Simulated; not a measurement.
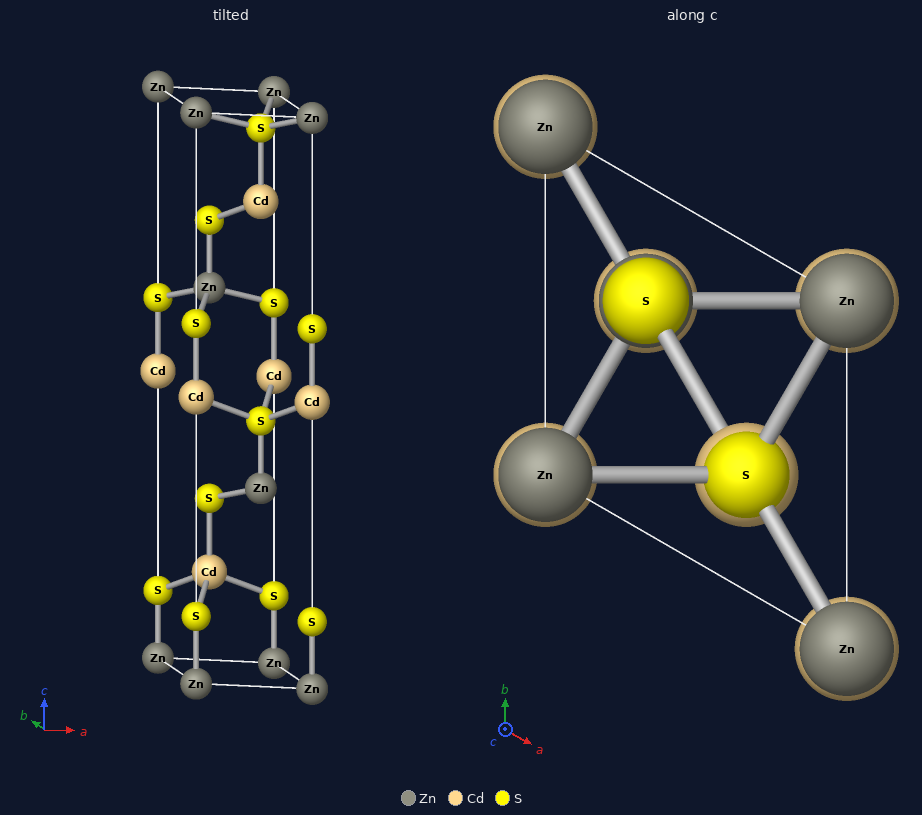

This ball-and-stick model is shown slightly off an axis and along the c axis. The outline marks the conventional unit cell.

ZnCdS$_{2}$, space group R3m (No. 160), a = 3.967 Å, b = 3.967 Å, c = 19.698 Å, α = 90.00°, β = 90.00°, γ = 120.00°. The initial geometry was a structure type filled with these elements by a generator (whether the compound takes this form wasn't checked). Earlier steps of the study may have refined or changed the cell and positions. The program was used for an electronic-structure calculation on it.

This one geometry was computed with an electronic-structure code (DFT, plane waves, PAW) at three levels of theory: PBE, PBE with spin-orbit coupling and r2SCAN. It was relaxed beforehand with r2SCAN.

Which level gives the highest pressure at this volume, and what does that say about its equilibrium volume?

Highest: PBE (1.7 GPa) and PBE with spin-orbit coupling (1.7 GPa), which points to the largest equilibrium volume. Lowest, with the smallest volume: r2SCAN (0.0 GPa). Levels within 0.5 GPa of each other can't be told apart.

How does the band gap change with the level of theory?

PBE with spin-orbit coupling: a gap of 1.32 eV, direct; PBE: a gap of 1.34 eV, direct; r2SCAN: a gap of 1.83 eV, direct.

Collect the results in a table.

| level | cutoff (eV) | k-mesh of the run's cell | gap (eV) | pressure (GPa) |
| --- | --- | --- | --- | --- |
| PBE | 420 | 8×8×8 | 1.34 | 1.7 |
| PBE with spin-orbit coupling | 420 | 8×8×8 | 1.32 | 1.7 |
| r2SCAN | 500 | 8×8×8 | 1.83 | 0.0 |

Gaps are taken on the k-mesh, the band path or extra points of each run.

Cost: 3 timed runs behind this (inputs of 4 atoms) took 24 to 89 s of wall time each, on 2 threads of Arm Neoverse N1. For example: PBE band structure, 24 s; r2SCAN single point, 46 s. Launch command: `dft run input.yaml --threads 2 --pin off --max-ram 2211MiB --backend cpu --events-out ev --progress --plain --runs-dir out`. The times give a sense of scale, and aren't a controlled comparison. The hosts were shared with other jobs. The program was a development build.
